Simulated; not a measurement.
# Density-of-states calculation, with input and output: AcClO (part 2 of 2)

The same run, continued: AcClO (P4/nmm, 6 atoms in the cell); DFT PBE+U by linear response, scalar-relativistic, plane waves, PAW, no spin polarisation; cutoff 600 eV, 6×6×4 k-mesh, Gaussian smearing of 0.05 eV. It belongs to a series of runs on one base structure; here: U by self-consistent.

Geometry of the input (Å; fractional positions):
```
4.2442  0.0000  0.0000
0.0000  4.2442  0.0000
0.0000  0.0000  7.0993
Ac 0.5000  0.0000  0.1789
Ac 0.0000  0.5000  0.8211
O  0.0000  0.0000  0.0000
O  0.5000  0.5000  0.0000
Cl 0.5000  0.0000  0.6303
Cl 0.0000  0.5000  0.3697
```

**Log, continued**
```
SCF iter   1: F=—  HF=-35376.400926 eV  |F-HF|=—  |Δ(HF+E_count)|=         —  Δρ=1.54e-4  dr2=3.47e-5  ethr=4.23e-5  ⟨swp⟩=13.3  Hψ=11237  notcnv=1
eigensolver tolerance schedule: the retry pair's looser diagonalisation over-reported the residual by 829.35 of it (diagonalisation noise at 0.54 of the residual, at the tolerance the schedule requests for it); recorded, not acted on — ethr = c·dr2/N_el stays at c = 1.0e-1
preconditioner: auto → Resta (q_TF=auto, 2.456 Å⁻¹)  ε∞=3.7  [insulator: Δε(μ)=4.405 eV  Ē_g=13.293 eV  σ=0.050 eV  W_gap=1.00  n_scr=36 (ndim 8)  ℏωp=21.8 eV  f_vac=0.023  D(μ)=0.00/eV (n_scr^D=0)  ε∞_Penn≈3.7]
SCF iter   2: F=—  HF=-35376.400943 eV  |F-HF|=—  |Δ(HF+E_count)|=   1.65e-5  Δρ=5.75e-5  dr2=4.05e-6  ethr=5.10e-8  ⟨swp⟩=4.4  Hψ=3959  notcnv=0
SCF iter   3: F=—  HF=-35376.400942 eV  |F-HF|=—  |Δ(HF+E_count)|=   7.41e-7  Δρ=1.81e-5  dr2=7.44e-7  ethr=5.96e-9  ⟨swp⟩=3.1  Hψ=2829  notcnv=0
SCF iter   4: F=—  HF=-35376.400942 eV  |F-HF|=—  |Δ(HF+E_count)|=   2.18e-7  Δρ=5.95e-6  dr2=9.48e-8  ethr=1.09e-9  ⟨swp⟩=3.0  Hψ=2843  notcnv=0
iter 5 solved again at ethr=6.13e-12 eV; its pass at ethr=1.39e-10 eV (dr2=4.17e-9 eV) is discarded
SCF iter   5: F=—  HF=-35376.400942 eV  |F-HF|=—  |Δ(HF+E_count)|=   2.11e-8  Δρ=1.82e-6  dr2=4.21e-9  ethr=6.13e-12  ⟨swp⟩=3.9  Hψ=6484  notcnv=0
SCF iter   6: F=—  HF=-35376.400942 eV  |F-HF|=—  |Δ(HF+E_count)|=  5.31e-10  Δρ=3.43e-7  dr2=2.14e-10  ethr=6.13e-12  ⟨swp⟩=3.0  Hψ=2660  notcnv=0
SCF iter   7: F=—  HF=-35376.400942 eV  |F-HF|=—  |Δ(HF+E_count)|=  1.38e-10  Δρ=1.25e-7  dr2=1.81e-11  ethr=1.25e-12 (applied; sched 1.00e-12)  ⟨swp⟩=3.3  Hψ=2615  notcnv=0
SCF iter   8: F=-35376.400942 eV  HF=-35376.400942 eV  |F-HF|=0.00e0  |Δ(HF+E_count)|=  7.28e-12  Δρ=4.00e-8  dr2=9.15e-13  ethr=1.16e-12 (applied; sched 1.00e-12)  ⟨swp⟩=2.0  Hψ=2520  notcnv=0
SCF 3 converged in 8 iterations: F = -35376.400942 eV  dr2 = 9.15e-13
NSCF: frozen V_eff on 30 k-points
NSCF: frozen V_eff on 96 k-points
DFPT response loops at q = (0, -0.5, 0) (fractional): mixed as the last ones told, above
NSCF: frozen V_eff on 30 k-points
DFPT response loops at q = (0, 0, 0) (fractional): mixed as the last ones told, above
NSCF: frozen V_eff on 60 k-points
DFPT response loops at q = (-0.5, -0.5, 0) (fractional): mixed as the last ones told, above
LR-U cycle 3: largest |computed − input| of the U and V asked for = 0.0063 eV
LR-U result after 3 cycle(s), on the 2×2×1 q mesh at shift [0, 0, 0]:
  orbit [0, 1]: n₀ = 0.5419, χ₀ = -0.0839 eV⁻¹, χ = -0.0769 eV⁻¹, U = 1.085 eV (written back: yes)
  q = [0.0000, 0.0000, 0.0000], weight 0.2500: sites [0] shifted on 30 pairs of k-points with 41 bands, 5 passes, the loops' stops and last bands leave some 1.5e-5 eV⁻¹ in χ
  q = [0.0000, -0.5000, 0.0000], weight 0.5000: sites [0] shifted on 48 pairs of k-points with 41 bands, 5 passes, the loops' stops and last bands leave some 1.6e-5 eV⁻¹ in χ
  q = [-0.5000, -0.5000, 0.0000], weight 0.2500: sites [0] shifted on 30 pairs of k-points with 41 bands, 5 passes, the loops' stops and last bands leave some 1.5e-5 eV⁻¹ in χ
SCF iter   1: F=—  HF=-35380.806232 eV  |F-HF|=—  |Δ(HF+E_count)|=         —  Δρ=6.32e-2  dr2=1.36e1  ethr=3.10e-3  ⟨swp⟩=16.7  Hψ=8190  notcnv=0
preconditioner: auto → Resta (q_TF=auto, 2.456 Å⁻¹)  ε∞=4.0  [insulator: Δε(μ)=2.723 eV  Ē_g=12.495 eV  σ=0.050 eV  W_gap=1.00  n_scr=36 (ndim 8)  ℏωp=21.8 eV  f_vac=0.000  D(μ)=0.00/eV (n_scr^D=0)  ε∞_Penn≈4.0]
SCF iter   2: F=—  HF=-35377.266516 eV  |F-HF|=—  |Δ(HF+E_count)|=    3.54e0  Δρ=2.63e-2  dr2=2.32e0  ethr=3.10e-3  ⟨swp⟩=5.9  Hψ=3082  notcnv=0  defer=73
SCF iter   3: F=—  HF=-35376.474975 eV  |F-HF|=—  |Δ(HF+E_count)|=   7.92e-1  Δρ=1.02e-2  dr2=3.02e-1  ethr=3.10e-3  ⟨swp⟩=4.7  Hψ=2454  notcnv=0  defer=74
SCF iter   4: F=—  HF=-35376.392175 eV  |F-HF|=—  |Δ(HF+E_count)|=   8.28e-2  Δρ=2.71e-3  dr2=8.48e-3  ethr=4.45e-4  ⟨swp⟩=5.3  Hψ=2264  notcnv=0  defer=73
SCF iter   5: F=—  HF=-35376.397186 eV  |F-HF|=—  |Δ(HF+E_count)|=   5.01e-3  Δρ=6.26e-4  dr2=5.00e-4  ethr=1.25e-5  ⟨swp⟩=2.1  Hψ=2148  notcnv=0  defer=73
SCF iter   6: F=—  HF=-35376.397601 eV  |F-HF|=—  |Δ(HF+E_count)|=   4.15e-4  Δρ=1.76e-4  dr2=4.90e-5  ethr=7.35e-7  ⟨swp⟩=2.0  Hψ=2159  notcnv=0  defer=73
SCF iter   7: F=—  HF=-35376.397688 eV  |F-HF|=—  |Δ(HF+E_count)|=   8.72e-5  Δρ=1.70e-4  dr2=3.12e-5  ethr=7.20e-8  ⟨swp⟩=2.0  Hψ=2184  notcnv=0  defer=73
SCF iter   8: F=—  HF=-35376.397686 eV  |F-HF|=—  |Δ(HF+E_count)|=   2.33e-6  Δρ=5.03e-5  dr2=2.43e-6  ethr=4.59e-8  ⟨swp⟩=2.0  Hψ=1817  notcnv=0  defer=73
SCF iter   9: F=—  HF=-35376.397687 eV  |F-HF|=—  |Δ(HF+E_count)|=   7.61e-7  Δρ=9.93e-6  dr2=1.02e-7  ethr=3.57e-9  ⟨swp⟩=2.0  Hψ=1817  notcnv=0  defer=73
SCF iter  10: F=-35376.397687 eV  HF=-35376.397687 eV  |F-HF|=2.62e-9  |Δ(HF+E_count)|=   1.65e-7  Δρ=1.73e-6  dr2=5.13e-9  ethr=1.47e-10  ⟨swp⟩=23.8  Hψ=12266  notcnv=0
SCF 4 converged in 10 iterations: F = -35376.397687 eV  dr2 = 5.13e-9
SCF converged after 10 iterations
Free energy (F): -35376.397687 eV
Harris-Foulkes:  -35376.397687 eV  (|F-HF|=2.62e-9)
Internal energy: -35376.397687 eV  (E = F + TS)
E sigma→0 (E₀):  -35376.397687 eV
Fermi energy:    11.444861 eV
--- Per-component energies (eV) ---
  E_band       = -1218.120197
  E_kinetic    = 1473.471314
  E_local      = -8447.617576  (includes V_loc(G=0)·N_el)
  E_nonlocal   = 1415.470296
  E_hartree    = 3081.852243
  E_xc         = -1603.294202
  E_vxc        = -884.697315  (∫ρ·V_xc dr)
  E_hubbard    = 0.564330  (on-site DFT+U / exact-exchange correction)
  E_vhub       = 0.540920  (the Hubbard potential's part of the band-sum identity)
  E_paw        = -24936.645033  (= ΣΔE_a)
  E_vpaw       = -938.993035  (= ΣTr[D̂ρ^β])
  E_aug_tail   = 0.001668  (compensation charges beyond the density's cutoff)
  E_ewald      = -6360.200727
  E_smearing   = -0.000000  (= −TS)
  E_closure    = 0.000000  (closes the sum)
  Σ components = -35376.397687   (vs F -35376.397687, Δ=0.00e0)
--- Forces (eV/Å), atoms counted from 1 ---
  atom   1  Ac     0.00000000     0.00000000     0.06886394
  atom   2  Ac     0.00000000     0.00000000    -0.06886394
  atom   3  O      0.00000000     0.00000000    -0.00000000
  atom   4  O      0.00000000     0.00000000    -0.00000000
  atom   5  Cl     0.00000000     0.00000000    -0.01421145
  atom   6  Cl     0.00000000     0.00000000     0.01421145
  max |Σ_I F_I| component: 2.60e-17 eV/Å
--- Stress (GPa, compression-positive) ---
        2.516443       0.000000       0.000000
        0.000000       2.516443       0.000000
        0.000000       0.000000       2.387434
  P = ⅓ Tr σ = 2.4734 GPa (24.734 kbar)
--- Band table (eV; the first three rows and the last of 30) ---
  k-point 0: bands = ["-61.9693", "-61.9692", "-61.9578", "-61.9578", "-61.9575", "-61.9575", "-61.9562", "-61.9561", "-61.9478", "-61.9477", "-22.9113", "-22.7954", "-7.0671", "-6.0487", "-4.8171", "-4.1869", "-2.9610", "-2.9610", "-2.4835", "-2.4249", "-2.4249", "-1.3142", "6.5124", "6.7646", "6.9133", "6.9133", "7.4478", "7.7790", "7.7790", "8.0830", "8.0830", "8.6704", "9.1829", "9.1829", "13.6485", "14.2149", "15.0086", "15.3306", "15.7294", "16.5922", "16.6878"]
  k-point 1: bands = ["-61.9693", "-61.9692", "-61.9578", "-61.9578", "-61.9575", "-61.9575", "-61.9562", "-61.9561", "-61.9478", "-61.9477", "-22.9103", "-22.7956", "-7.0674", "-6.0487", "-4.8730", "-4.1670", "-2.9552", "-2.9552", "-2.4327", "-2.4327", "-2.3254", "-1.4213", "6.1329", "6.9159", "6.9159", "7.1598", "7.4406", "7.7647", "7.7647", "8.1295", "8.1295", "8.4659", "9.1515", "9.1515", "13.8900", "14.5859", "15.3355", "15.3927", "15.5639", "16.4194", "16.4639"]
  k-point 2: bands = ["-61.9693", "-61.9692", "-61.9578", "-61.9578", "-61.9575", "-61.9575", "-61.9562", "-61.9561", "-61.9478", "-61.9477", "-22.9093", "-22.7958", "-7.0685", "-6.0487", "-4.9251", "-4.1490", "-2.9492", "-2.9492", "-2.4406", "-2.4406", "-2.1174", "-1.5808", "5.9274", "6.9197", "6.9197", "7.4295", "7.4336", "7.7431", "7.7431", "8.1884", "8.1884", "8.2232", "9.1133", "9.1133", "14.4439", "14.6453", "15.3380", "15.4722", "15.5755", "16.2737", "16.5106"]
  k-point 29: bands = ["-61.9692", "-61.9692", "-61.9578", "-61.9578", "-61.9575", "-61.9575", "-61.9562", "-61.9562", "-61.9476", "-61.9476", "-22.8020", "-22.8020", "-7.3067", "-7.3067", "-4.4246", "-4.4246", "-2.8670", "-2.8670", "-2.7490", "-2.7490", "-1.1949", "-1.1949", "6.2826", "6.2826", "6.3685", "6.3685", "7.8763", "7.8763", "8.6174", "8.6174", "8.6665", "8.6665", "9.0638", "9.0638", "15.8642", "15.8642", "15.9459", "15.9459", "17.1411", "17.1411", "17.1717"]
Occupation matrices written to [file]
--- Löwdin populations: 6 sites ---
  site symbol       q [e]
     0     Ac     20.3574
     1     Ac     20.3574
     2      O      6.4364
     3      O      6.4364
     4     Cl      7.1666
     5     Cl      7.1666
  spilling = 0.001164 (of n_electrons = 68.000000)
--- Occupation matrices: 2 shells (run DFT+U table (all-electron-ortho-atomic); ε = 1.67e-4) ---
  Ac0 f_5F: site group C4v (4mm)
  Ac0 f_5F -      Tr n = 0.2708  λ = 0.030 0.030 0.039 0.040 0.041 0.041 0.050  [2× xz2 0.43 E(1.00) | z3 1.00 A1(1.00) | xyz 1.00 B2(1.00) | 2× x(x2-3y2) 0.43 E(1.00) | z(x2-y2) 1.00 B1(1.00)]
  Ac1 f_5F: site group C4v (4mm)
  Ac1 f_5F -      Tr n = 0.2708  λ = 0.030 0.030 0.039 0.040 0.041 0.041 0.050  [2× xz2 0.43 E(1.00) | z3 1.00 A1(1.00) | xyz 1.00 B2(1.00) | 2× x(x2-3y2) 0.43 E(1.00) | z(x2-y2) 1.00 B1(1.00)]
  Tr n, λ and their labels are of the run-group-symmetrised matrices; stabiliser: 32 of 32 elements of G0×{1,Θ} (closed), max defect 1.6e-16 at τ = 3.6e-5
```

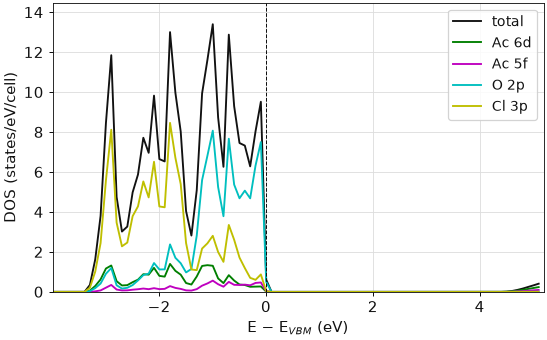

Density of states (projected on Löwdin-orthogonalised atomic shells), with energies from the valence-band top. There is a gap of 4.41 eV on the k-point mesh.

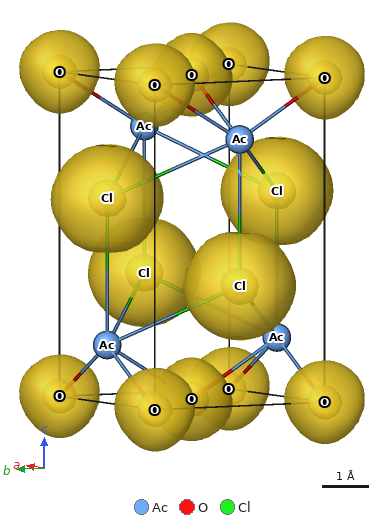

Isosurface of the electron localisation function at 0.7 (yellow), seen at an oblique angle. Core shells and regions of very low density are left out. Sticks mark near contacts. The outline is the cell set on symmetry axes. Values along some short contacts: Ac–O (2.47 Å): the ELF is about 0.25 at the midpoint. The fields are those of the smooth PAW valence density.

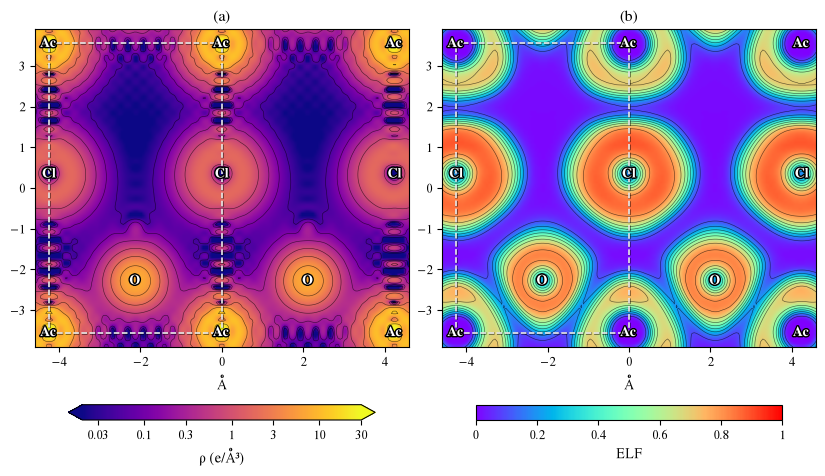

(a) valence charge density (pseudo); (b) ELF on the (010) plane of the conventional cell. The plane passes through Ac, O and Cl nuclei. Ac–O (2.47 Å): the density is about 0.46 e/Å³ at the midpoint; the ELF is about 0.25 at the midpoint. The density dies away to nearly zero in the voids. The strong features right at Ac lie inside the PAW spheres (semicore, d or f shells) and say nothing about bonding.

**Results in brief**

```csv
quantity,value
outcome,converged
space group (tolerance 0.01 Å),P4/nmm (129)
electrons treated,68
free energy,−35376.3977 eV
Fermi energy,11.445 eV
gap on the k-point mesh,4.41 eV
pressure,2.47 GPa
largest force (length of the vector),0.069 eV/Å
wall time,98 s (CPU time 12 min)
peak memory,2.2 GiB
```

The program warns: the SCF threshold is looser than advised for the printed stress. Spin–orbit coupling is left out, which matters for Ac.

Hardware used: 8 threads of Arm Neoverse V2. The host was shared with other jobs. The program was a development build.
